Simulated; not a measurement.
## Run report: Cd4Te3Se, band-structure calculation (part 1 of 2)

Cd4Te3Se (8 atoms in the cell), computed with DFT, r2SCAN, plane waves, PAW, no spin polarisation.

The structure was built on a prototype by a generator; it need not be a known phase. The geometry comes from this level: r2SCAN. Figures and captions count atoms from 1; the log counts them from 0 in places.

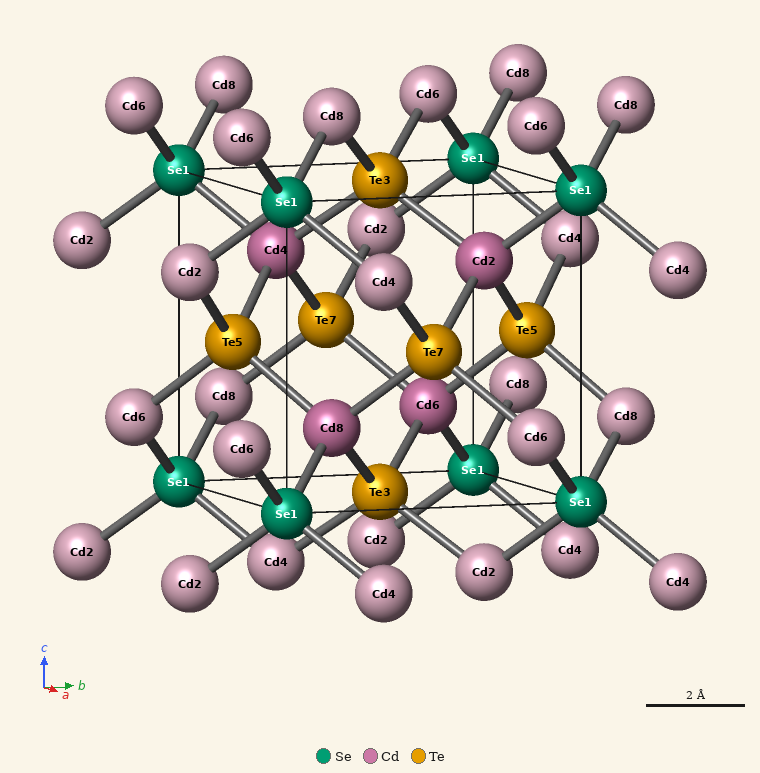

Fig. 1: The structure (ball-and-stick view of the cell of the calculation, seen slightly off an axis; neighbours outside the cell are drawn fainter; atoms are numbered from 1 in the order of the input). An atom can appear more than once, as a periodic image. Near neighbours in the periodic cell (some may lie outside the picture): Se has 4 Cd at 2.69 Å; Cd has 1 Se at 2.69 Å and 3 Te at 2.83 Å; Te has 4 Cd at 2.83 Å.

### Input
```yaml
crystal:
  lattice:
    - [6.4541432809, 0.0, 0.0]
    - [0.0, 6.4541432809, 0.0]
    - [0.0, 0.0, 6.4541432809]
  atoms:
    - { symbol: Se, position: [0.0, 0.0, 0.0] }
    - { symbol: Cd, position: [0.7590203984, 0.7590203984, 0.7590203984] }
    - { symbol: Te, position: [0.5, 0.5, 0.0] }
    - { symbol: Cd, position: [0.2409796016, 0.2409796016, 0.7590203984] }
    - { symbol: Te, position: [0.5, 0.0, 0.5] }
    - { symbol: Cd, position: [0.2409796016, 0.7590203984, 0.2409796016] }
    - { symbol: Te, position: [0.0, 0.5, 0.5] }
    - { symbol: Cd, position: [0.7590203984, 0.2409796016, 0.2409796016] }
kpoints:
  mp_grid: { grid: [4, 4, 4] }
  band_path:
    path: [[0.0, 0.0, 0.0], [0.0, 0.5, 0.0], [0.5, 0.5, 0.0], [0.5, 0.5, 0.5]]
    npoints: 1
hamiltonian:
  xc: r2scan
scf:
  occupations: { method: fixed }
  n_extra_bands: 6
output:
  forces: true
  stress: true
  eigenvalues: true
  write_density: true
  write_potential: true
  elf: true
  volumetric_format: npy
```

Machine: 2 threads of AMD EPYC (Zen 3), 1656 GiB of memory available, shared host.

Command:
```bash
dft run input.yaml --threads 2 --pin off --max-ram 29491MiB --backend cpu --events-out ev --progress --plain --runs-dir out
```

### What the program printed
```
scf.n_extra_bands = 6 over 72 filled bands (N_el = 144.0): the run solves 78 bands
Engine: dft, x86_64-unknown-linux-gnu
Pseudopotentials: kind: paw
Pseudopotential: Se, paw, valence charge 16, recommended cutoff 500 eV (meta_gga), Se.paw
Pseudopotential: Cd, paw, valence charge 20, recommended cutoff 500 eV (meta_gga), Cd.paw
Pseudopotential: Te, paw, valence charge 16, recommended cutoff 500 eV (meta_gga), Te.paw
Functional definition: r2SCAN
  parameter k0 = 0.174
  parameter k1 = 0.065
  parameter a1 = 4.9479
  exchange = r2scan_x(k0 = k0, k1 = k1, a1 = a1)
  correlation = r2scan_c
Crystal: 8 atoms, lattice volume = 268.854 Å³
Basis set: ecut = 500 eV, 6859 PW (Γ), exchange–correlation on 192×192×192 points (64 copies of the dense FFT grid, shifted against one another)
Bands: 78, of which v1, the nominal top of the filled ones, is band 72 counted from 1 (71 counted from 0)
Symmetry: 24 space group operations
Space group: P-43m (ITA 215), of the structure as read, at distance tolerance 6.5e-5 Å
k-points: 10 of 64 (time reversal used)
Non-local potential: Se, projectors of the file, l = 0: 2, l = 1: 2, l = 2: 3, l = 3: 1
Non-local potential: Cd, projectors of the file, l = 0: 3, l = 1: 2, l = 2: 2, l = 3: 1
Non-local potential: Te, projectors of the file, l = 0: 2, l = 1: 2, l = 2: 2, l = 3: 2
PAW form: soft (Blöchl's): semilocal exchange-correlation on the pseudo side does not see the compensation charge
PAW frozen core: Se, regenerated for the run's functional (the file was generated under x = pbe(κ = 0.804, μ = 0.2195149727645171), c = pbe(β = 0.06672455060314922))
PAW frozen core: Cd, regenerated for the run's functional (the file was generated under x = pbe(κ = 0.804, μ = 0.2195149727645171), c = pbe(β = 0.06672455060314922))
PAW frozen core: Te, regenerated for the run's functional (the file was generated under x = pbe(κ = 0.804, μ = 0.2195149727645171), c = pbe(β = 0.06672455060314922))
PAW one-centre angular grid: Se, 590 points (default); XC on 160 Gauss nodes
PAW one-centre angular grid: Cd, 590 points (default); XC on 160 Gauss nodes
PAW one-centre angular grid: Te, 590 points (default); XC on 160 Gauss nodes
Initial density: superposition of atomic densities (neutral atoms: chi_scale 0, normalization atom), corrected by the library's trained network
Initial wavefunctions: pseudopotential atomic-orbital guess
Functional: x = r2scan, c = r2scan; τ floored in thin density (d = 2e-4 eV/Å³)
SCF iter   1: F=—  HF=-59540.139127 eV  |F-HF|=—  |Δ(HF+E_count)|=         —  Δρ=4.56e-3  dr2=3.32e-2  dr2_τ=4.63e-2  ethr=1.77e-3  ⟨swp⟩=4.9  Hψ=2478  notcnv=0  defer=37
preconditioner: auto → Resta (q_TF=auto, 2.459 Å⁻¹)  ε∞=4.5  [insulator: Δε(μ)=0.989 eV  Ē_g=10.330 eV  n_scr=80 (ndim 8)  ℏωp=19.2 eV  f_vac=0.199  ε∞_Penn≈4.5]
SCF iter   2: F=—  HF=-59540.163678 eV  |F-HF|=—  |Δ(HF+E_count)|=   2.46e-2  Δρ=2.55e-3  dr2=8.97e-3  dr2_τ=1.60e-3  ethr=2.31e-5  ⟨swp⟩=3.0  Hψ=1568  notcnv=0  defer=37
SCF iter   3: F=—  HF=-59540.167837 eV  |F-HF|=—  |Δ(HF+E_count)|=   4.16e-3  Δρ=6.92e-4  dr2=1.38e-3  dr2_τ=5.76e-5  ethr=6.23e-6  ⟨swp⟩=2.2  Hψ=907  notcnv=0  defer=37
SCF iter   4: F=—  HF=-59540.168349 eV  |F-HF|=—  |Δ(HF+E_count)|=   5.12e-4  Δρ=1.65e-4  dr2=1.41e-4  dr2_τ=5.13e-6  ethr=9.56e-7  ⟨swp⟩=2.1  Hψ=1348  notcnv=0  defer=37
SCF iter   5: F=—  HF=-59540.168369 eV  |F-HF|=—  |Δ(HF+E_count)|=   2.04e-5  Δρ=6.85e-5  dr2=2.31e-5  dr2_τ=4.34e-7  ethr=9.82e-8  ⟨swp⟩=2.0  Hψ=1321  notcnv=0  defer=19
SCF iter   6: F=—  HF=-59540.168518 eV  |F-HF|=—  |Δ(HF+E_count)|=   1.49e-4  Δρ=3.04e-5  dr2=2.91e-6  dr2_τ=1.06e-7  ethr=1.60e-8  ⟨swp⟩=2.0  Hψ=1321  notcnv=0  defer=19
SCF iter   7: F=—  HF=-59540.168519 eV  |F-HF|=—  |Δ(HF+E_count)|=   7.34e-7  Δρ=1.01e-5  dr2=3.14e-7  dr2_τ=9.95e-9  ethr=2.02e-9  ⟨swp⟩=2.0  Hψ=1441  notcnv=0  defer=19
SCF iter   8: F=-59540.168519 eV  HF=-59540.168519 eV  |F-HF|=5.55e-9  |Δ(HF+E_count)|=   1.29e-7  Δρ=2.27e-6  dr2=1.63e-8  dr2_τ=4.90e-10  ethr=6.94e-11  ⟨swp⟩=14.9  Hψ=5966  notcnv=0
SCF 1 converged in 8 iterations: F = -59540.168519 eV  dr2 = 1.63e-8
  greatest PAW one-centre occupation: 1.001 electrons in one spin orbital (limit 2), on the Cd atom at site 5 (counted from 0), in its partial waves of l = 1
NSCF: frozen V_eff on 4 k-points
SCF converged after 8 iterations
Free energy (F): -59540.168519 eV
Harris-Foulkes:  -59540.168519 eV  (|F-HF|=5.55e-9)
Internal energy: -59540.168519 eV  (E = F + TS)
E sigma→0 (E₀):  -59540.168519 eV
Fermi energy:    6.778108 eV
--- Per-component energies (eV) ---
  E_band       = -3464.277833
  E_kinetic    = 2679.638277
  E_local      = -23013.251562  (includes V_loc(G=0)·N_el)
  E_nonlocal   = -1387.474162
  E_hartree    = 11400.171240
  E_xc         = -1116.040549
  E_vxc        = -1423.128612  (∫ρ·V_xc dr)
  E_paw        = -32410.638647  (= ΣΔE_a)
  E_vpaw       = -3215.587144  (= ΣTr[D̂ρ^β])
  E_aug_tail   = -0.000304  (compensation charges beyond the density's cutoff)
  E_vtau       = 95.183214  (kinetic-family band-sum trace: ∫τ·v_τ [+ j·A + Jᵃ·Aᵃ] dr)
  E_ewald      = -15689.403526
  E_core_change = -3.169287  (= ΣΔE_core)
  E_smearing   = -0.000000  (= −TS)
  E_closure    = 0.000000  (closes the sum)
  Σ components = -59540.168519   (vs F -59540.168519, Δ=0.00e0)
--- Forces (eV/Å), atoms counted from 1 ---
  atom   1  Se     0.00000000    -0.00000000     0.00000000
  atom   2  Cd    -0.00281691    -0.00281691    -0.00281691
  atom   3  Te     0.00000000     0.00000000     0.00000000
  atom   4  Cd     0.00281691     0.00281691    -0.00281691
  atom   5  Te     0.00000000    -0.00000000     0.00000000
  atom   6  Cd     0.00281691    -0.00281691     0.00281691
  atom   7  Te     0.00000000     0.00000000    -0.00000000
  atom   8  Cd    -0.00281691     0.00281691     0.00281691
  max |Σ_I F_I| component: 1.28e-16 eV/Å
--- Stress (GPa, compression-positive) ---
       -0.045037       0.000000      -0.000000
        0.000000      -0.045037      -0.000000
       -0.000000      -0.000000      -0.045037
  P = ⅓ Tr σ = -0.0450 GPa (-0.450 kbar)
--- Band table (eV; the first three rows and the last of 10) ---
  k-point 0: bands = ["-98.0062", "-98.0062", "-98.0062", "-98.0062", "-58.1667", "-58.1667", "-58.1667", "-58.1667", "-58.1667", "-58.1666", "-58.1666", "-58.1666", "-58.1475", "-58.1474", "-58.1474", "-58.1474", "-40.9011", "-40.9011", "-40.9011", "-40.8973", "-40.8973", "-29.8408", "-29.8408", "-29.8408", "-29.8294", "-29.8294", "-29.8288", "-29.8233", "-29.8233", "-29.8233", "-29.8223", "-29.8223", "-29.8223", "-29.8080", "-29.8075", "-29.8075", "-6.0070", "-4.3666", "-3.9951", "-3.9951", "-1.6503", "-1.6503", "-1.6503", "-1.4892", "-1.4892", "-1.4892", "-1.4872", "-1.4872", "-1.4872", "-1.4562", "-1.4562", "-1.4562", "-1.3771", "-1.3771", "-1.3418", "-1.3418", "-1.3418", "-1.0060", "-0.8699", "-0.8699", "2.6273", "2.6273", "2.6273", "4.8355", "4.8355", "4.8355", "5.0690", "5.0690", "5.0690", "6.7781", "6.7781", "6.7781", "7.7975", "9.7836", "9.7836", "9.9939", "9.9939", "9.9939"]
  k-point 1: bands = ["-98.0062", "-98.0062", "-98.0062", "-98.0062", "-58.1667", "-58.1667", "-58.1667", "-58.1667", "-58.1667", "-58.1667", "-58.1666", "-58.1666", "-58.1475", "-58.1474", "-58.1474", "-58.1474", "-40.9011", "-40.9011", "-40.9011", "-40.8973", "-40.8973", "-29.8408", "-29.8408", "-29.8408", "-29.8294", "-29.8294", "-29.8289", "-29.8233", "-29.8231", "-29.8231", "-29.8224", "-29.8224", "-29.8223", "-29.8079", "-29.8075", "-29.8075", "-5.9996", "-4.3217", "-4.0413", "-3.9961", "-1.6276", "-1.6276", "-1.6017", "-1.5144", "-1.5134", "-1.5134", "-1.4974", "-1.4974", "-1.4912", "-1.4631", "-1.4343", "-1.4343", "-1.3827", "-1.3723", "-1.3523", "-1.3523", "-1.3468", "-1.1056", "-0.9158", "-0.8213", "2.6903", "2.6903", "3.0952", "4.6834", "4.6982", "4.6982", "4.8784", "5.1813", "5.1813", "5.6552", "6.4436", "6.4436", "8.9620", "9.9795", "10.2023", "10.5288", "10.6005", "10.6005"]
  k-point 2: bands = ["-98.0062", "-98.0062", "-98.0062", "-98.0062", "-58.1667", "-58.1667", "-58.1667", "-58.1667", "-58.1667", "-58.1667", "-58.1666", "-58.1666", "-58.1475", "-58.1475", "-58.1474", "-58.1474", "-40.9011", "-40.9011", "-40.9011", "-40.8973", "-40.8973", "-29.8408", "-29.8408", "-29.8408", "-29.8294", "-29.8292", "-29.8290", "-29.8233", "-29.8228", "-29.8228", "-29.8228", "-29.8228", "-29.8223", "-29.8078", "-29.8076", "-29.8075", "-5.9921", "-4.2481", "-4.1165", "-3.9972", "-1.5796", "-1.5796", "-1.5582", "-1.5582", "-1.5368", "-1.5119", "-1.5119", "-1.5109", "-1.4816", "-1.4712", "-1.4035", "-1.4035", "-1.3722", "-1.3722", "-1.3638", "-1.3622", "-1.3554", "-1.3385", "-0.8947", "-0.7751", "2.7638", "2.7638", "4.1321", "4.1736", "4.4960", "4.4960", "4.7083", "4.7301", "5.5630", "5.5630", "5.9258", "5.9258", "10.0746", "10.1505", "10.5121", "10.6427", "11.4394", "11.4394"]
  k-point 9: bands = ["-98.0062", "-98.0061", "-98.0061", "-98.0061", "-58.1667", "-58.1667", "-58.1667", "-58.1666", "-58.1666", "-58.1666", "-58.1666", "-58.1666", "-58.1475", "-58.1474", "-58.1474", "-58.1474", "-40.9011", "-40.9011", "-40.9011", "-40.8973", "-40.8973", "-29.8410", "-29.8406", "-29.8406", "-29.8292", "-29.8292", "-29.8292", "-29.8229", "-29.8229", "-29.8229", "-29.8226", "-29.8226", "-29.8226", "-29.8076", "-29.8076", "-29.8076", "-5.9827", "-4.1159", "-4.1159", "-4.1159", "-1.5887", "-1.5887", "-1.5887", "-1.5857", "-1.5857", "-1.5857", "-1.5680", "-1.5680", "-1.3698", "-1.3698", "-1.3658", "-1.3658", "-1.3658", "-1.3604", "-1.3604", "-1.3604", "-1.1023", "-1.0187", "-1.0187", "-1.0187", "2.4201", "2.4201", "2.4201", "2.6419", "5.6937", "5.6937", "5.6937", "6.1562", "6.1562", "6.1562", "6.2933", "6.2933", "8.5195", "9.2876", "9.2876", "9.2876", "12.5492", "12.5492"]
```

### File bands.tsv
```
# k_distance	band_0	band_1	band_2	band_3	band_4	band_5	band_6	band_7	band_8	band_9	band_10	band_11	band_12	band_13	band_14	band_15	band_16	band_17	band_18	band_19	band_20	band_21	band_22	band_23	band_24	band_25	band_26	band_27	band_28	band_29	band_30	band_31	band_32	band_33	band_34	band_35	band_36	band_37	band_38	band_39	band_40	band_41	band_42	band_43	band_44	band_45	band_46	band_47	band_48	band_49	band_50	band_51	band_52	band_53	band_54	band_55	band_56	band_57	band_58	band_59	band_60	band_61	band_62	band_63	band_64	band_65	band_66	band_67	band_68	band_69	band_70	band_71	band_72	band_73	band_74	band_75	band_76	band_77
# fermi_ev = 6.778108
# lock_threshold_ev = 1e-6
# [0, 0, 0] at k_distance = 0.000000
# [0, 0.5, 0] at k_distance = 0.486756
# [0.5, 0.5, 0] at k_distance = 0.973512
# [0.5, 0.5, 0.5] at k_distance = 1.460268
# levels_relative_to = fermi_ev
# free_energy_ev = -59540.168519
# largest_residual_norms_ev = 7.973e-4 1.111e-3 8.468e-4 9.098e-4 3.270e-4 3.414e-4 3.366e-4 3.258e-4 3.719e-4 3.618e-4 3.239e-4 3.620e-4 3.395e-4 3.297e-4 3.206e-4 3.538e-4 1.632e-4 1.758e-4 1.768e-4 1.651e-4 2.036e-4 4.354e-4 4.231e-4 4.558e-4 3.836e-4 4.128e-4 4.100e-4 3.940e-4 4.056e-4 4.605e-4 3.784e-4 4.193e-4 4.664e-4 4.370e-4 3.869e-4 4.061e-4 9.260e-4 6.755e-4 1.091e-3 1.488e-3 7.614e-4 8.307e-4 9.765e-4 9.927e-4 1.087e-3 1.268e-3 7.120e-4 8.195e-4 7.191e-4 7.865e-4 8.159e-4 8.875e-4 7.736e-4 1.022e-3 8.515e-4 8.648e-4 1.037e-3 1.325e-3 1.289e-3 1.545e-3 1.403e-3 1.769e-3 1.929e-3 1.176e-3 5.097e-4 6.115e-4 1.011e-3 1.128e-3 1.257e-3 1.379e-3 1.118e-3 1.267e-3 1.391e-3 9.119e-4 1.843e-3 1.130e-3 1.456e-3 2.427e-3
```

Cost: the r2SCAN single point behind this (8 atoms in its input) took 17 s of wall time on 2 threads of AMD EPYC 7R13 (Zen 3). The machine was shared, so the time is rough. The program was a development build.
